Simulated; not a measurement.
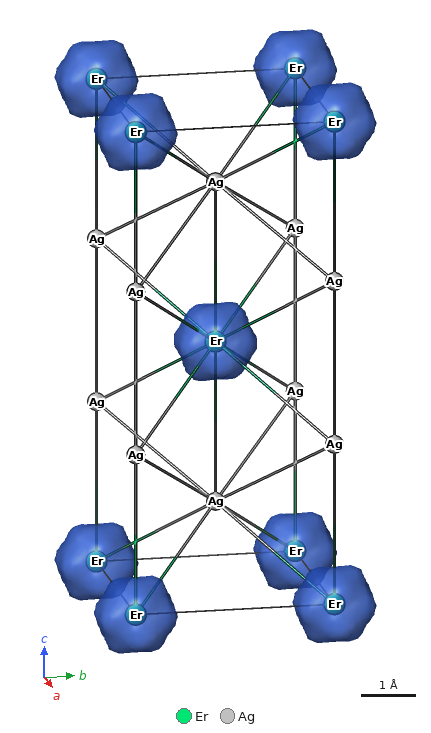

*ErAg2. Isosurface of the magnetisation density (up minus down) at +0.3 e/Å³ (blue), seen slightly off an axis. Sticks mark near contacts.*

Space group I4/mmm; started from the MoSi2 prototype; changed on purpose from its base cell (volume × 1.040); computed pressure about −3 GPa in this cell; the SCF solution may not be the lowest one; Hubbard U of 6 eV on Er f only; spin-polarised.

All numbers below come from DFT PBE+U, scalar-relativistic, plane waves, PAW.

Core electrons are frozen (PAW), and the valence fields are smoothed inside the atomic spheres.

### Which atoms carry the moments, and with what signs?

The largest spin moments sit on Er: +3.0 μB (×2) in one cell of 6 atoms: parallel main moments, as the calculation's own cell holds one site of this kind. The cell of the calculation (3 atoms) carries 3.1 μB of net spin moment.

Timing: the PBE+U fixed-volume relaxation behind this (3 atoms in its input) took 2.2 min of wall time on 2 threads of Arm Neoverse V2, with a peak memory of 1.1 GiB. The host was shared with other jobs. The program was a development build.
